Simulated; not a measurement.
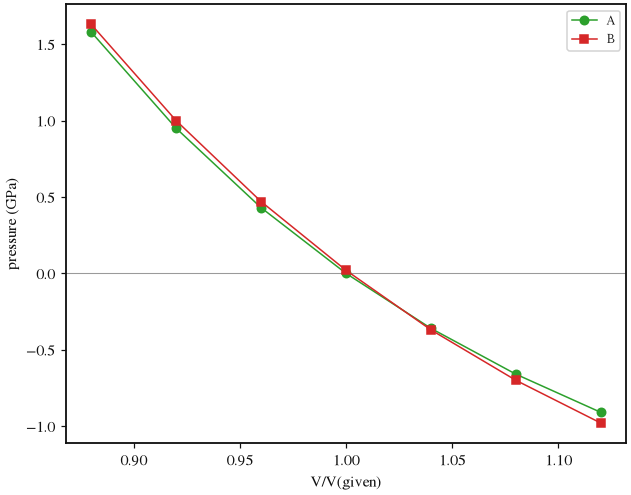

The plot gives the computed pressure against V/V(given), with one curve for each functional, for Sr (space group P6/mmm). The labels are replaced by letters. In alphabetical order the cases are: BLYP; revPBE.

Calculation: plane-wave DFT, scalar-relativistic PAW made under PBE with cores redone for the functional, no dispersion; the given relaxed cell is scaled uniformly, energy at zero smearing counts from the unscaled cell, pressure at the given Fermi-Dirac smearing is positive in compression. All runs: no spin polarisation.

wave cutoff 420 eV; smearing width 0.1 eV; k mesh 6×6×9.

Which letter stands for which functional?

Answer. A: BLYP; B: revPBE.

Time and hardware: 14 timed runs behind this (inputs of 3 atoms) needed 3.1 to 5.4 s of wall time each (median 3.8 s), on 2 threads (processor not recorded). The program was a development build.
